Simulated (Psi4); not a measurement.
Energy and gradient calculation, with input and output: C₂H₂Cl₂ (charge −1)

- system: C₂H₂Cl₂ (trans-1,2-dichloroethylene), charge −1, multiplicity 2
- method: B3LYP/6-31G*, UKS (Psi4 1.11)

The geometry is that of the parent species in another charge or spin state. The geometry comes from this level: PBE0-D4/def2-TZVP.

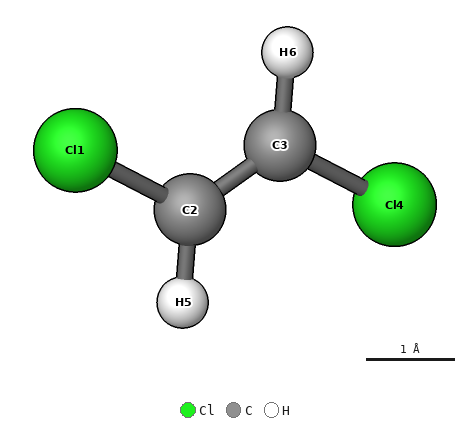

Figure 1. The structure as given in the input (ball-and-stick view, seen at a tilt; atoms are numbered from 1 in the order of the input). Bond lengths as drawn: C–C 1.32 Å, C–Cl 1.71 Å and C–H 1.08 Å.

### Results in brief

- outcome: converged
- total energy: −997.694695 hartree
- basis functions: 68
- largest force: 5.629 eV/Å
- ⟨S²⟩: 0.753
- hardware: 1 thread of Intel Xeon (Granite Rapids), 64 GiB of memory available, shared host
- wall time: 13 s
- peak memory: 0.8 GiB

### Remarks

Also noted for this run: unbound anion.

### Input file (input.json)
```
{
 "schema_name": "qcschema_input",
 "schema_version": 1,
 "molecule": {
  "schema_name": "qcschema_molecule",
  "schema_version": 2,
  "symbols": ["Cl", "C", "C", "Cl", "H", "H"],
  "geometry": [3.26213972, -0.50595527, 2.324571, 1.15940367, -0.4443691, -0.1379689, -1.15942257, 0.4443502, 0.13793111, -3.26219641, 0.50595527, -2.32451431, 1.87855784, -1.18102214, -1.90376679, -1.87848225, 1.18100324, 1.90376679],
  "molecular_charge": -1,
  "molecular_multiplicity": 2,
  "fix_symmetry": "c1"
 },
 "driver": "gradient",
 "model": {
  "method": "b3lyp",
  "basis": "6-31G*"
 },
 "keywords": {
  "reference": "uks",
  "puream": true,
  "e_convergence": 1e-09,
  "d_convergence": 1e-08,
  "scf_type": "pk",
  "dft_radial_points": 99,
  "dft_spherical_points": 590,
  "maxiter": 100
 }
}
```

Run as:
```bash
psi4 --qcschema input.json -n 1 --memory 1600MB
```

### The program's output
```
Psi4 1.11 release

gradient() will perform analytic gradient computation.

   => Loading Basis Set <=

    Name: 6-31G*
    Role: ORBITAL
    Keyword: BASIS

         ---------------------------------------------------------
                                   SCF
                              UKS Reference
                        1 Threads,   1525 MiB Core
         ---------------------------------------------------------

  ==> Geometry <==

    Molecular point group: c1
    Full point group: C1

    Geometry (in Bohr), charge = -1, multiplicity = 2:

       Center              X                  Y                   Z               Mass
    ------------   -----------------  -----------------  -----------------  -----------------
         CL           3.262161949580    -0.505952707840     2.324555066172    34.968852682000
         C            1.159425899580    -0.444366537840    -0.137984833828    12.000000000000
         C           -1.159400340420     0.444352762160     0.137915176172    12.000000000000
         CL          -3.262174180420     0.505957832160    -2.324530243828    34.968852682000
         H            1.878580069580    -1.181019577840    -1.903782723828     1.007825032230
         H           -1.878460020420     1.181005802160     1.903750856172     1.007825032230

  Running in c1 symmetry.

  Rotational constants: A =      1.79181  B =      0.05184  C =      0.05039 [cm^-1]
  Rotational constants: A =  53717.10006  B =   1554.25641  C =   1510.54999 [MHz]
  Nuclear repulsion =  176.654995028988395

  Charge       = -1
  Multiplicity = 2
  Electrons    = 49
  Nalpha       = 25
  Nbeta        = 24

  ==> Algorithm <==

  SCF Algorithm Type is PK.
  DIIS enabled.
  MOM disabled.
  Fractional occupation disabled.
  Guess Type is SAD.
  Energy threshold   = 1.00e-09
  Density threshold  = 1.00e-08
  Integral threshold = 1.00e-12

  ==> Primary Basis <==

  Basis Set: 6-31G*
    Blend: 6-31G*
    Number of shells: 32
    Number of basis functions: 68
    Number of Cartesian functions: 72
    Spherical Harmonics?: true
    Max angular momentum: 2

  ==> DFT Potential <==

   => LibXC <=

    Version 7.1.2

   => Composite Functional: B3LYP <=

    B3LYP Hyb-GGA Exchange-Correlation Functional

    Deriv               =              1
    GGA                 =           TRUE
    Meta                =          FALSE

    Exchange Hybrid     =           TRUE
    MP2 Hybrid          =          FALSE

   => Exchange Functionals <=

    0.0800   Slater exchange
    0.7200         Becke 88

   => Exact (HF) Exchange <=

    0.2000               HF

   => Correlation Functionals <=

    0.1900   Vosko, Wilk & Nusair (VWN5_RPA)
    0.8100   Lee, Yang & Parr

   => LibXC Density Thresholds  <==

    XC_HYB_GGA_XC_B3LYP:  1.00E-15

   => Molecular Quadrature <=

    Radial Scheme          =       TREUTLER
    Pruning Scheme         =           NONE
    Nuclear Scheme         =       TREUTLER

    Blocking Scheme        =         OCTREE
    BS radius alpha        =              1
    Pruning alpha          =              1
    Radial Points          =             99
    Spherical Points       =            590
    Total Points           =         324496
    Total Blocks           =           2424
    Max Points             =            256
    Max Functions          =             63
    Weights Tolerance      =       1.00E-15

  ==> Integral Setup <==

  Using in-core PK algorithm.
   Calculation information:
      Number of atoms:                   6
      Number of AO shells:              32
      Number of primitives:             92
      Number of atomic orbitals:        72
      Number of basis functions:        68

      Integral cutoff                 1.00e-12
      Number of threads:                 1

  Performing in-core PK
  Using 5506062 doubles for integral storage.
  We computed 123412 shell quartets total.
  Whereas there are 139656 unique shell quartets.

  ==> DiskJK: Disk-Based J/K Matrices <==

    J tasked:                  Yes
    K tasked:                  Yes
    wK tasked:                  No
    Memory [MiB]:              613
    Schwarz Cutoff:          1E-12

  Cached 100.0% of DFT collocation blocks in 0.519 [GiB].

  Minimum eigenvalue in the overlap matrix is 5.8272781775E-03.
  Reciprocal condition number of the overlap matrix is 1.2989775571E-03.
    Using symmetric orthogonalization.

  ==> Pre-Iterations <==

  SCF Guess: Superposition of Atomic Densities via on-the-fly atomic UHF (no occupation information).

   -------------------------
    Irrep   Nso     Nmo
   -------------------------
     A         68      68
   -------------------------
    Total      68      68
   -------------------------

  ==> Iterations <==

                        Total Energy        Delta E     RMS |[F,P]|

   @UKS iter SAD:  -997.62829521475817   -9.97628e+02   0.00000e+00
   @UKS iter   1:  -997.36111864690486    2.67177e-01   1.12808e-02 ADIIS/DIIS
   @UKS iter   2:  -996.96144851012980    3.99670e-01   1.57709e-02 ADIIS/DIIS
   @UKS iter   3:  -997.68386453228595   -7.22416e-01   1.92715e-03 ADIIS/DIIS
   @UKS iter   4:  -997.69319949865633   -9.33497e-03   7.36473e-04 ADIIS/DIIS
   @UKS iter   5:  -997.69466548833771   -1.46599e-03   1.03197e-04 ADIIS/DIIS
   @UKS iter   6:  -997.69469242651246   -2.69382e-05   2.82997e-05 DIIS
   @UKS iter   7:  -997.69469484830904   -2.42180e-06   5.30968e-06 DIIS
   @UKS iter   8:  -997.69469498735691   -1.39048e-07   1.20149e-06 DIIS
   @UKS iter   9:  -997.69469499357672   -6.21981e-09   4.90062e-07 DIIS
   @UKS iter  10:  -997.69469499434024   -7.63521e-10   1.12925e-07 DIIS
   @UKS iter  11:  -997.69469499436354   -2.33058e-11   7.28650e-08 DIIS
   @UKS iter  12:  -997.69469499437650   -1.29603e-11   4.91941e-09 DIIS
  Energy and wave function converged.

  ==> Post-Iterations <==

   Electrons on quadrature grid:
      Nalpha   =   24.9999999974 ; deviation = -2.610e-09
      Nbeta    =   24.0000000460 ; deviation = 4.603e-08
      Ntotal   =   49.0000000434 ; deviation = 4.342e-08

   @Spin Contamination Metric:   3.132276726E-03
   @S^2 Expected:                7.500000000E-01
   @S^2 Observed:                7.531322767E-01
   @S   Expected:                5.000000000E-01
   @S   Observed:                5.000000000E-01

    Orbital Energies [Eh]
    ---------------------

    Alpha Occupied:

       1A   -101.323543     2A   -101.323539     3A     -9.954258
       4A     -9.953480     5A     -9.254749     6A     -9.254738
       7A     -7.016720     8A     -7.016701     9A     -7.009094
      10A     -7.009087    11A     -7.008743    12A     -7.008738
      13A     -0.666653    14A     -0.643183    15A     -0.481182
      16A     -0.348402    17A     -0.255830    18A     -0.229412
      19A     -0.175230    20A     -0.169301    21A     -0.138672
      22A     -0.112496    23A     -0.103098    24A     -0.022413
      25A      0.165815

    Alpha Virtual:

      26A      0.245023    27A      0.280207    28A      0.326930
      29A      0.406101    30A      0.482613    31A      0.567480
      32A      0.586704    33A      0.610491    34A      0.625489
      35A      0.635304    36A      0.637850    37A      0.654928
      38A      0.683704    39A      0.713882    40A      0.787334
      41A      0.840107    42A      0.844761    43A      1.022852
      44A      1.023508    45A      1.057559    46A      1.059484
      47A      1.061063    48A      1.076020    49A      1.089553
      50A      1.100723    51A      1.112415    52A      1.118934
      53A      1.209553    54A      1.276800    55A      1.303307
      56A      1.322993    57A      1.421892    58A      1.522270
      59A      1.704958    60A      1.866297    61A      2.139965
      62A      2.186674    63A      2.241382    64A      2.335360
      65A      2.544033    66A      2.606739    67A      2.919469
      68A      2.950915

    Beta Occupied:

       1A   -101.323510     2A   -101.323506     3A     -9.947030
       4A     -9.946188     5A     -9.254708     6A     -9.254697
       7A     -7.017007     8A     -7.016988     9A     -7.009090
      10A     -7.009083    11A     -7.008266    12A     -7.008261
      13A     -0.660112    14A     -0.639680    15A     -0.470267
      16A     -0.332149    17A     -0.251582    18A     -0.224113
      19A     -0.171875    20A     -0.152954    21A     -0.131860
      22A     -0.111443    23A     -0.102255    24A      0.017142

    Beta Virtual:

      25A      0.253375    26A      0.277627    27A      0.290028
      28A      0.331737    29A      0.409726    30A      0.487126
      31A      0.568367    32A      0.587984    33A      0.615305
      34A      0.625904    35A      0.636683    36A      0.641422
      37A      0.659318    38A      0.685246    39A      0.716449
      40A      0.813163    41A      0.853076    42A      0.881194
      43A      1.030829    44A      1.031244    45A      1.061443
      46A      1.063248    47A      1.064351    48A      1.079621
      49A      1.092142    50A      1.108129    51A      1.118298
      52A      1.129558    53A      1.212878    54A      1.282459
      55A      1.310566    56A      1.328351    57A      1.434932
      58A      1.528207    59A      1.738380    60A      1.895027
      61A      2.175620    62A      2.210253    63A      2.246702
      64A      2.353518    65A      2.574034    66A      2.644292
      67A      2.926516    68A      2.963946

    Final Occupation by Irrep:
              A
    DOCC [    24 ]
    SOCC [     1 ]
    NA   [    25 ]
    NB   [    24 ]

  @UKS Final Energy:  -997.69469499437650

   => Energetics <=

    Nuclear Repulsion Energy =            176.6549950289883952
    One-Electron Energy =               -1736.7503485449306027
    Two-Electron Energy =                 617.5835865056270677
    DFT Exchange-Correlation Energy =     -55.1829279840613722
    Empirical Dispersion Energy =           0.0000000000000000
    VV10 Nonlocal Energy =                  0.0000000000000000
    Total Energy =                       -997.6946949943765048

  UHF NO Occupations:
  HONO-2 :   23  A 1.9995098
  HONO-1 :   24  A 1.9994115
  HONO-0 :   25  A 1.0000000
  LUNO+0 :   26  A 0.0005885
  LUNO+1 :   27  A 0.0004902
  LUNO+2 :   28  A 0.0003065
  LUNO+3 :   29  A 0.0000594

Computation Completed

Properties will be evaluated at   0.000000,   0.000000,   0.000000 [a0]

Properties computed using the SCF density matrix

 Multipole Moments:

 ------------------------------------------------------------------------------------
     Multipole            Electronic (a.u.)      Nuclear  (a.u.)        Total (a.u.)
 ------------------------------------------------------------------------------------

 L = 1.  Multiply by 2.5417464519 to convert [e a0] to [Debye]
 Dipole X            :         -0.0000927            0.0000655           -0.0000272
 Dipole Y            :          0.0000128           -0.0000093            0.0000035
 Dipole Z            :          0.0000134           -0.0000278           -0.0000144
 Magnitude           :                                                    0.0000310

 ------------------------------------------------------------------------------------

	total time  =          9 seconds =       0.15 minutes

         ------------------------------------------------------------
                                   SCF GRAD
         ------------------------------------------------------------

  ==> Geometry <==

    Molecular point group: c1
    Full point group: C1

    Geometry (in Bohr), charge = -1, multiplicity = 2:

       Center              X                  Y                   Z               Mass
    ------------   -----------------  -----------------  -----------------  -----------------
         CL           3.262161949580    -0.505952707840     2.324555066172    34.968852682000
         C            1.159425899580    -0.444366537840    -0.137984833828    12.000000000000
         C           -1.159400340420     0.444352762160     0.137915176172    12.000000000000
         CL          -3.262174180420     0.505957832160    -2.324530243828    34.968852682000
         H            1.878580069580    -1.181019577840    -1.903782723828     1.007825032230
         H           -1.878460020420     1.181005802160     1.903750856172     1.007825032230

  Nuclear repulsion =  176.654995028988395

  ==> Basis Set <==

  Basis Set: 6-31G*
    Blend: 6-31G*
    Number of shells: 32
    Number of basis functions: 68
    Number of Cartesian functions: 72
    Spherical Harmonics?: true
    Max angular momentum: 2

  ==> DirectJKGrad: Integral-Direct SCF Gradients <==

    Gradient:                    1
    J tasked:                  Yes
    K tasked:                  Yes
    wK tasked:                  No
    Integrals threads:           1
    Schwarz Cutoff:          1E-12

  ==> DFT Potential <==

   => LibXC <=

    Version 7.1.2

   => Composite Functional: B3LYP <=

    B3LYP Hyb-GGA Exchange-Correlation Functional

    Deriv               =              1
    GGA                 =           TRUE
    Meta                =          FALSE

    Exchange Hybrid     =           TRUE
    MP2 Hybrid          =          FALSE

   => Exchange Functionals <=

    0.0800   Slater exchange
    0.7200         Becke 88

   => Exact (HF) Exchange <=

    0.2000               HF

   => Correlation Functionals <=

    0.1900   Vosko, Wilk & Nusair (VWN5_RPA)
    0.8100   Lee, Yang & Parr

   => LibXC Density Thresholds  <==

    XC_HYB_GGA_XC_B3LYP:  1.00E-15

   => Molecular Quadrature <=

    Radial Scheme          =       TREUTLER
    Pruning Scheme         =           NONE
    Nuclear Scheme         =       TREUTLER

    Blocking Scheme        =         OCTREE
    BS radius alpha        =              1
    Pruning alpha          =              1
    Radial Points          =             99
    Spherical Points       =            590
    Total Points           =         324496
    Total Blocks           =           2424
    Max Points             =            256
    Max Functions          =             63
    Weights Tolerance      =       1.00E-15

  -Total Gradient:
     Atom            X                  Y                   Z
    ------   -----------------  -----------------  -----------------
       1       -0.019768562013    -0.000017521114    -0.025329731796
       2       -0.086182817449     0.044207083764     0.050993055087
       3        0.086173114675    -0.044207401411    -0.051000600496
       4        0.019776000429     0.000019291311     0.025337084181
       5       -0.004047637962     0.001002714813    -0.001517296770
       6        0.004049901900    -0.001004167889     0.001517490765

	total time  =          2 seconds =       0.03 minutes

    Psi4 run time: 0:00:11.62
```

### File result.json
```
{
 "driver": "gradient",
 "model": {
  "method": "b3lyp",
  "basis": "6-31G*"
 },
 "success": true,
 "return_result": [-0.019768562012666954, -1.7521114172532916e-05, -0.025329731796101193, -0.0861828174486563, 0.04420708376409551, 0.05099305508715233, 0.08617311467465673, -0.044207401410608346, -0.05100060049598961, 0.019776000428841187, 1.92913112862245e-05, 0.025337084180662453, -0.0040476379618735875, 0.0010027148127232377, -0.0015172967698983408, 0.004049901900228033, -0.0010041678885449323, 0.0015174907645794655],
 "properties": {
  "calcinfo_nbasis": 68,
  "calcinfo_nmo": 68,
  "calcinfo_nalpha": 25,
  "calcinfo_nbeta": 24,
  "calcinfo_natom": 6,
  "nuclear_repulsion_energy": 176.6549950289884,
  "return_energy": -997.6946949943765,
  "return_gradient": [-0.019768562012666954, -1.7521114172532916e-05, -0.025329731796101193, -0.0861828174486563, 0.04420708376409551, 0.05099305508715233, 0.08617311467465673, -0.044207401410608346, -0.05100060049598961, 0.019776000428841187, 1.92913112862245e-05, 0.025337084180662453, -0.0040476379618735875, 0.0010027148127232377, -0.0015172967698983408, 0.004049901900228033, -0.0010041678885449323, 0.0015174907645794655],
  "scf_one_electron_energy": -1736.7503485449306,
  "scf_two_electron_energy": 617.5835865056271,
  "scf_xc_energy": -55.18292798406137,
  "scf_dipole_moment": [-2.7200640777103047e-05, 3.518034743021925e-06, -1.4398213290967021e-05],
  "scf_total_energy": -997.6946949943765,
  "scf_total_gradient": [-0.019768562012666954, -1.7521114172532916e-05, -0.025329731796101193, -0.0861828174486563, 0.04420708376409551, 0.05099305508715233, 0.08617311467465673, -0.044207401410608346, -0.05100060049598961, 0.019776000428841187, 1.92913112862245e-05, 0.025337084180662453, -0.0040476379618735875, 0.0010027148127232377, -0.0015172967698983408, 0.004049901900228033, -0.0010041678885449323, 0.0015174907645794655],
  "scf_iterations": 12
 }
}
```
